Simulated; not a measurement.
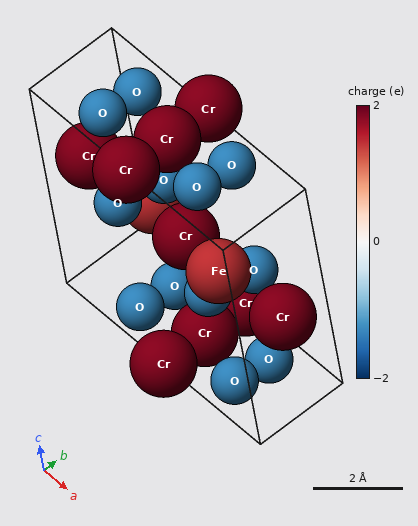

This spheres-only model is shown slightly off an axis. The frame is the simulation cell; atoms at its boundary are shown with their periodic copies. The atoms of this Cr2FeO4 cell are coloured by their Bader charge.

Computational set-up: DFT, PAW plane waves, PBE+U, a cutoff energy of 420 eV, 4×4×4 k-points, Methfessel-Paxton smearing of 0.079 eV, U_eff = 4.12 eV on Cr d, U_eff = 5.60 eV on Fe d, collinear spins. The state is antiferromagnetic. The pressure of the cell is 12 GPa.

Question: Describe the charge distribution among the elements.

Answer: Most positive: Cr; most negative: O. Charges: about Cr +1.8 e; Fe +1.4 e; O -1.3 e. The transfer is large, as in an ionic solid.

Note that this is a generated cell, made by putting these elements into a known structure type (the compound may or may not exist in this form), and that it hasn't been relaxed. It went into a calculation with the program.

At this level of theory the cell isn't at rest (compressed, at 12 GPa), so its distances can differ from those at equilibrium, the more so the softer the solid, and its magnetic state may change on relaxation.

Cost: the run behind this (14 atoms in its input) took 2.7 min of wall time on 2 threads (processor not recorded). The program was a development build.
